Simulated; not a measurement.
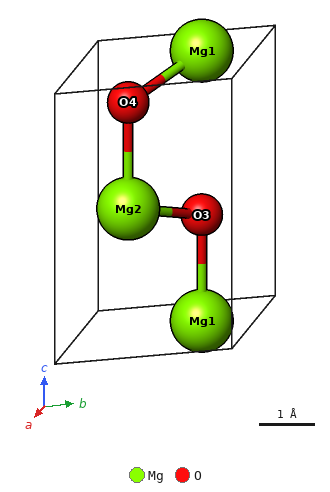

The structure (ball-and-stick view of the cell of the calculation, seen slightly off an axis; atoms are numbered from 1 in the order of the input). Near neighbours in the crystal (not all of them lie inside the picture): Mg has 4 O at 2.02 to 2.03 Å; O has 4 Mg at 2.02 to 2.03 Å.

# Band-structure calculation, with input and output: MgO

System: MgO (P6₃mc, 4 atoms in the cell).
Method: DFT, r2SCAN, plane waves, PAW, no spin polarisation.

The structure was built on a prototype by a generator. The geometry comes from this level: r2SCAN (a point of a series of strains). It belongs to a series of runs on one base structure; here: hydrostatic strain +2.5%. Figures and captions count atoms from 1; the log counts them from 0 in places.

Input
```yaml
crystal:
  lattice:
    - [3.3704226164, 1.0e-10, 0.0]
    - [-1.6852113083, 2.9188716073, 0.0]
    - [0.0, 0.0, 5.1602255714]
  atoms:
    - { symbol: Mg, position: [0.3333333333, 0.6666666667, -0.0089108208] }
    - { symbol: Mg, position: [0.6666666667, 0.3333333333, 0.4910891792] }
    - { symbol: O, position: [0.3333333333, 0.6666666667, 0.3839108208] }
    - { symbol: O, position: [0.6666666667, 0.3333333333, 0.8839108208] }
kpoints:
  mp_grid: { grid: [12, 12, 6] }
  band_path:
    path:
      - [0.0, 0.0, 0.0]
      - [0.5, 0.0, 0.0]
      - [0.3333333333, 0.3333333333, 0.0]
      - [0.0, 0.0, 0.5]
      - [0.5, 0.0, 0.5]
      - [0.3333333333, 0.3333333333, 0.5]
    npoints: 1
hamiltonian:
  xc: r2scan
scf:
  occupations: { method: fixed }
  n_extra_bands: 5
output:
  forces: true
  stress: true
  eigenvalues: true
  write_density: true
  write_potential: true
  elf: true
  volumetric_format: npy
```

Run on 2 threads of Arm Neoverse N1, 16 GiB of memory available, shared host.

Run as:
```bash
dft run input.yaml --threads 2 --pin off --max-ram 2211MiB --backend cpu --events-out ev --progress --plain --runs-dir out
```

The program's output
```
scf.n_extra_bands = 5 over 16 filled bands (N_el = 32.0): the run solves 21 bands
Engine: dft, aarch64-unknown-linux-gnu
Pseudopotentials: kind: paw
Pseudopotential: Mg, paw, valence charge 10, recommended cutoff 500 eV (meta_gga), Mg.paw
Pseudopotential: O, paw, valence charge 6, recommended cutoff 500 eV (meta_gga), O.paw
Functional definition: r2SCAN
  parameter k0 = 0.174
  parameter k1 = 0.065
  parameter a1 = 4.9479
  exchange = r2scan_x(k0 = k0, k1 = k1, a1 = a1)
  correlation = r2scan_c
Crystal: 4 atoms, lattice volume = 50.765 Å³
Basis set: ecut = 500 eV, 1303 PW (Γ), exchange–correlation on 100×100×160 points (64 copies of the dense FFT grid, shifted against one another)
Bands: 21, of which v1, the nominal top of the filled ones, is band 16 counted from 1 (15 counted from 0)
Symmetry: 12 space group operations
Space group: P63mc (ITA 186), of the structure as read, at distance tolerance 3.7e-5 Å
k-points: 76 of 864 (time reversal used)
Non-local potential: Mg, projectors of the file, l = 0: 3, l = 1: 2, l = 2: 1
Non-local potential: O, projectors of the file, l = 0: 2, l = 1: 2, l = 2: 1
PAW form: soft (Blöchl's): semilocal exchange-correlation on the pseudo side does not see the compensation charge
PAW frozen core: Mg, regenerated for the run's functional (the file was generated under x = pbe(κ = 0.804, μ = 0.2195149727645171), c = pbe(β = 0.06672455060314922))
PAW frozen core: O, regenerated for the run's functional (the file was generated under x = pbe(κ = 0.804, μ = 0.2195149727645171), c = pbe(β = 0.06672455060314922))
PAW one-centre angular grid: Mg, 302 points (default); XC on 224 Gauss nodes
PAW one-centre angular grid: O, 302 points (default); XC on 160 Gauss nodes
Initial density: superposition of atomic densities (neutral atoms: chi_scale 0, normalization atom), corrected by the library's trained network
Initial wavefunctions: pseudopotential atomic-orbital guess
Functional: x = r2scan, c = r2scan; τ floored in thin density (d = 2e-4 eV/Å³)
SCF iter   1: F=—  HF=-4996.026414 eV  |F-HF|=—  |Δ(HF+E_count)|=         —  Δρ=8.44e-3  dr2=2.00e-2  dr2_τ=1.14e-1  ethr=1.77e-3  ⟨swp⟩=4.8  Hψ=6790  notcnv=0  defer=228
preconditioner: auto → Resta (q_TF=auto, 2.526 Å⁻¹)  ε∞=2.8  [insulator: Δε(μ)=3.883 eV  Ē_g=15.666 eV  n_scr=22 (ndim 8)  ℏωp=20.8 eV  f_vac=0.041  ε∞_Penn≈2.8]
SCF iter   2: F=—  HF=-4996.117180 eV  |F-HF|=—  |Δ(HF+E_count)|=   9.08e-2  Δρ=4.17e-3  dr2=4.47e-3  dr2_τ=4.11e-4  ethr=6.26e-5  ⟨swp⟩=3.0  Hψ=3729  notcnv=0  defer=228
SCF iter   3: F=—  HF=-4996.117231 eV  |F-HF|=—  |Δ(HF+E_count)|=   5.14e-5  Δρ=1.06e-3  dr2=3.26e-4  dr2_τ=2.43e-5  ethr=1.40e-5  ⟨swp⟩=3.0  Hψ=2888  notcnv=0  defer=228
SCF iter   4: F=—  HF=-4996.117245 eV  |F-HF|=—  |Δ(HF+E_count)|=   1.35e-5  Δρ=1.45e-4  dr2=6.66e-6  dr2_τ=1.02e-6  ethr=1.02e-6  ⟨swp⟩=2.0  Hψ=1672  notcnv=0  defer=228
SCF iter   5: F=—  HF=-4996.117248 eV  |F-HF|=—  |Δ(HF+E_count)|=   3.59e-6  Δρ=4.18e-5  dr2=4.89e-7  dr2_τ=1.00e-7  ethr=2.08e-8  ⟨swp⟩=2.0  Hψ=1976  notcnv=0  defer=78
SCF iter   6: F=-4996.117248 eV  HF=-4996.117248 eV  |F-HF|=4.10e-8  |Δ(HF+E_count)|=   6.48e-8  Δρ=1.15e-5  dr2=7.89e-8  dr2_τ=4.99e-9  ethr=3.13e-10  ⟨swp⟩=13.6  Hψ=12175  notcnv=0
SCF 1 converged in 6 iterations: F = -4996.117248 eV  dr2 = 7.89e-8
  Residual-converged pass: ⟨swp⟩=1.0  Hψ=1900  notcnv=0  max |occ|·‖R‖ = 7.0e-9 eV (tolerance 1.0e-8 eV)  dr2=7.89e-8  dr2_τ=4.99e-9  dr2_onsite=1.07e-8  max |Δocc| = 0.0e0
  greatest PAW one-centre occupation: 1.000 electrons in one spin orbital (limit 2), on the Mg atom at site 1 (counted from 0), in its partial waves of l = 0
NSCF: frozen V_eff on 6 k-points
SCF converged after 6 iterations
Free energy (F): -4996.117248 eV
Harris-Foulkes:  -4996.117248 eV  (|F-HF|=4.10e-8)
Internal energy: -4996.117248 eV  (E = F + TS)
E sigma→0 (E₀):  -4996.117248 eV
Fermi energy:    3.921067 eV
--- Per-component energies (eV) ---
  E_band       = -731.858128
  E_kinetic    = 506.391701
  E_local      = -3818.677499  (includes V_loc(G=0)·N_el)
  E_nonlocal   = 285.257496
  E_hartree    = 1364.535980
  E_xc         = -203.688347
  E_vxc        = -294.717759  (∫ρ·V_xc dr)
  E_paw        = -911.680185  (= ΣΔE_a)
  E_vpaw       = -158.852363  (= ΣTr[D̂ρ^β])
  E_aug_tail   = 0.002014  (compensation charges beyond the density's cutoff)
  E_vtau       = 19.660968  (kinetic-family band-sum trace: ∫τ·v_τ [+ j·A + Jᵃ·Aᵃ] dr)
  E_ewald      = -2218.142110
  E_core_change = -0.116298  (= ΣΔE_core)
  E_smearing   = -0.000000  (= −TS)
  E_closure    = -0.000000  (closes the sum)
  Σ components = -4996.117248   (vs F -4996.117248, Δ=0.00e0)
--- Forces (eV/Å), atoms counted from 1 ---
  atom   1  Mg    -0.00000000     0.00000000    -0.00143961
  atom   2  Mg     0.00000000    -0.00000000    -0.00143961
  atom   3  O     -0.00000000     0.00000000     0.00119470
  atom   4  O      0.00000000    -0.00000000     0.00119470
  max |Σ_I F_I| component: 4.90e-4 eV/Å
--- Stress (GPa, compression-positive) ---
       -8.605411      -0.000000       0.000000
       -0.000000      -8.605411      -0.000000
        0.000000       0.000000      -6.892392
  P = ⅓ Tr σ = -8.0344 GPa (-80.344 kbar)
--- Band table (eV; the first three rows and the last of 76) ---
  k-point 0: bands = ["-70.7479", "-70.7452", "-35.8912", "-35.8557", "-35.8467", "-35.8467", "-35.8406", "-35.8406", "-12.9951", "-12.3299", "0.9235", "3.2948", "3.2948", "3.5930", "3.5930", "3.9211", "7.7411", "12.8158", "14.4968", "18.6219", "18.6219"]
  k-point 1: bands = ["-70.7477", "-70.7453", "-35.8889", "-35.8581", "-35.8463", "-35.8463", "-35.8410", "-35.8410", "-12.9526", "-12.3767", "1.0618", "3.3141", "3.3141", "3.5723", "3.5723", "3.5765", "8.1489", "12.2757", "15.0583", "18.6373", "18.6373"]
  k-point 2: bands = ["-70.7472", "-70.7458", "-35.8824", "-35.8647", "-35.8452", "-35.8452", "-35.8421", "-35.8421", "-12.8352", "-12.5029", "1.4630", "2.8449", "3.3673", "3.3673", "3.5164", "3.5164", "9.0749", "11.2778", "16.1531", "18.7587", "18.7587"]
  k-point 75: bands = ["-70.7453", "-70.7453", "-35.8791", "-35.8791", "-35.8549", "-35.8549", "-35.8532", "-35.8532", "-12.2909", "-12.2909", "1.5466", "1.5466", "2.0278", "2.0278", "3.5772", "3.5772", "12.8798", "12.8798", "14.3010", "14.3010", "16.9912"]
```

File bands.tsv
```
# k_distance	band_0	band_1	band_2	band_3	band_4	band_5	band_6	band_7	band_8	band_9	band_10	band_11	band_12	band_13	band_14	band_15	band_16	band_17	band_18	band_19	band_20
# fermi_ev = 3.921067
# lock_threshold_ev = 1e-6
# [0, 0, 0] at k_distance = 0.000000
# [0.5, 0, 0] at k_distance = 1.076304
# [0.3333333333, 0.3333333333, 0] at k_distance = 1.697708
# [0, 0, 0.5] at k_distance = 3.081624
# [0.5, 0, 0.5] at k_distance = 4.157927
# [0.3333333333, 0.3333333333, 0.5] at k_distance = 4.779332
# levels_relative_to = fermi_ev
# free_energy_ev = -4996.117248
# largest_residual_norms_ev = 3.166e-4 3.225e-4 3.738e-4 4.104e-4 3.563e-4 3.986e-4 3.431e-4 4.073e-4 1.723e-3 2.408e-3 1.293e-3 1.557e-3 1.524e-3 1.784e-3 1.161e-3 1.611e-3 1.087e-3 1.408e-3 9.477e-4 1.129e-3 1.626e-3
0.000000	-74.668944	-74.666243	-39.812309	-39.776749	-39.767782	-39.767782	-39.761640	-39.761640	-16.916139	-16.250997	-2.997589	-0.626281	-0.626281	-0.328104	-0.328104	0.000000	3.820016	8.894693	10.575774	14.700876	14.700876
1.076304	-74.667006	-74.666106	-39.799408	-39.788133	-39.786931	-39.781559	-39.773787	-39.765013	-16.362819	-16.157504	-2.818188	-2.018161	-1.576511	-1.131976	-0.722924	-0.430000	8.260796	8.504324	9.614603	11.231277	13.406070
1.697708	-74.666424	-74.666424	-39.793107	-39.793107	-39.781244	-39.781244	-39.781187	-39.770799	-16.219737	-16.219737	-2.478155	-1.760141	-1.760141	-1.180183	-1.078236	-1.078236	8.791758	8.880783	10.572350	10.572350	13.542371
3.081624	-74.667575	-74.667575	-39.794647	-39.794647	-39.764708	-39.764708	-39.764708	-39.764708	-16.592245	-16.592245	-1.836521	-1.836521	-0.479911	-0.479911	-0.479911	-0.479911	6.250848	6.250848	13.560578	13.560578	15.173658
4.157927	-74.666541	-74.666541	-39.800934	-39.800934	-39.777142	-39.777142	-39.769398	-39.769398	-16.253803	-16.253803	-2.853403	-2.853403	-0.800060	-0.800060	-0.640415	-0.640415	7.845803	7.845803	11.209094	11.209094	14.041369
4.779332	-74.666411	-74.666411	-39.800179	-39.800179	-39.775991	-39.775991	-39.774225	-39.774225	-16.211980	-16.211980	-2.374456	-2.374456	-1.893248	-1.893248	-0.343847	-0.343847	8.958732	8.958732	10.379972	10.379972	13.070129
```

File rho_z.tsv
```
# z_ang	rho[e/angstrom^3]
# format = dft-planar-average/11
# lattice	3.370422616	0.000000000	0.000000000
# lattice	-1.685211308	2.918871607	0.000000000
# lattice	0.000000000	0.000000000	5.160225571
# sites	4
# site	12	-0.000000000	1.945914405	-0.045981845
# site	12	1.685211308	0.972957202	2.534130940
# site	8	-0.000000000	1.945914405	1.981066435
# site	8	1.685211308	0.972957202	4.561179220
0.000000	1.529810e0
0.129006	1.194791e0
0.258011	7.426432e-1
0.387017	3.707178e-1
0.516023	1.675763e-1
0.645028	9.420235e-2
0.774034	7.877290e-2
0.903039	8.468932e-2
1.032045	1.045155e-1
1.161051	1.398316e-1
1.290056	1.960131e-1
1.419062	2.828699e-1
1.548068	4.085592e-1
1.677073	5.583123e-1
1.806079	6.973347e-1
1.935085	8.133730e-1
2.064090	9.506728e-1
2.193096	1.164756e0
2.322102	1.427605e0
2.451107	1.599958e0
2.580113	1.529810e0
2.709118	1.194791e0
2.838124	7.426432e-1
2.967130	3.707178e-1
3.096135	1.675763e-1
3.225141	9.420235e-2
3.354147	7.877290e-2
3.483152	8.468932e-2
3.612158	1.045155e-1
3.741164	1.398316e-1
3.870169	1.960131e-1
3.999175	2.828699e-1
4.128180	4.085592e-1
4.257186	5.583123e-1
4.386192	6.973347e-1
4.515197	8.133730e-1
4.644203	9.506728e-1
4.773209	1.164756e0
4.902214	1.427605e0
5.031220	1.599958e0
```

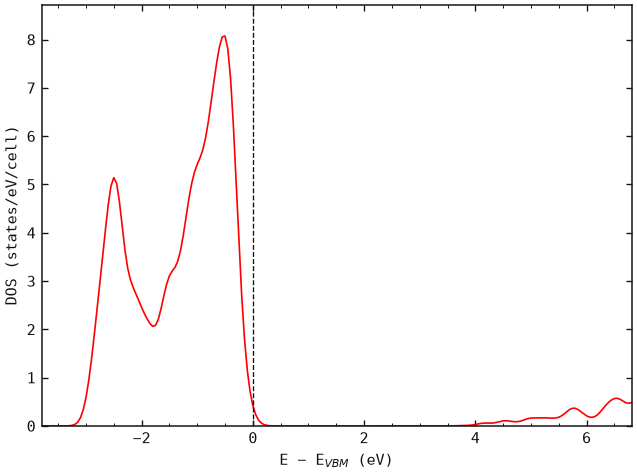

Density of states (the curve is built from the levels of the k mesh with Gaussians 0.3 eV wide, which also blur the band edges), with energies from the valence-band top. There is a gap of 3.82 eV on the k-point mesh. Small ripples come from the finite k-point mesh.

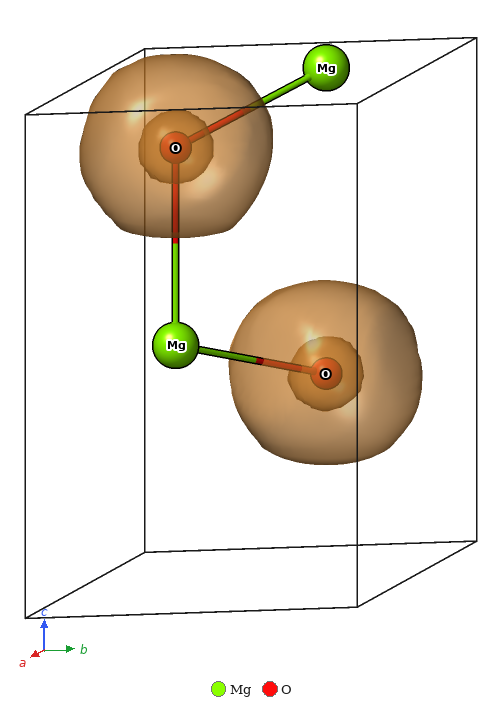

Isosurface of the ELF at 0.7 (orange), seen slightly off an axis. Core shells and regions of very low density are left out. Sticks mark near contacts. The outline is the cell set on symmetry axes. Profiles from the grid: Mg–O (2.02 Å): the ELF is about 0.35 at the midpoint. The plotted fields are those of the smooth pseudo-waves, so they aren't physical inside the PAW spheres.

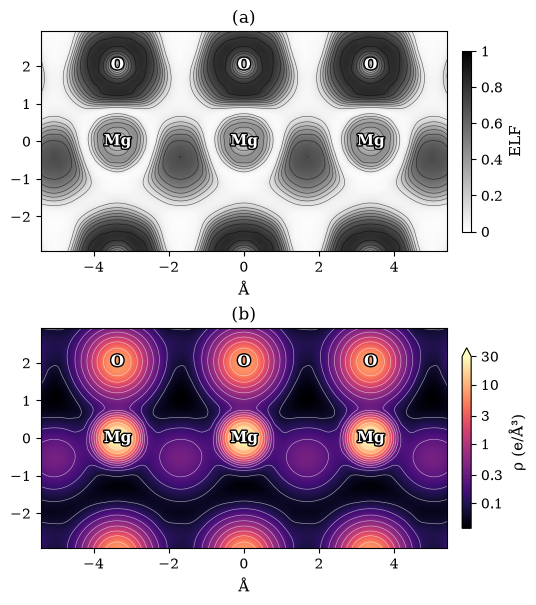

(a) ELF; (b) valence pseudo-density on the (010) plane of the conventional cell. The plane passes through Mg and O nuclei. Mg–O (2.03 Å): ρ is about 0.4 e/Å³ halfway; the ELF is about 0.35 at the midpoint. Away from the nuclei the density in this plane falls to 0.04 e/Å³ at its lowest.

Results in brief

- outcome: converged
- space group (tolerance 0.01 Å): P6₃mc (186)
- electrons treated: 32
- free energy: −4996.1172 eV
- Fermi energy: 3.921 eV
- gap on the k-point mesh: 3.82 eV
- pressure: −8.03 GPa
- largest force (length of the vector): 0.001 eV/Å
- wall time: 19 s (CPU time 37 s)
- peak memory: 0.48 GiB

Notes

The cell is under a tension of 8.0 GPa at this level, so it is not at its volume of zero pressure.
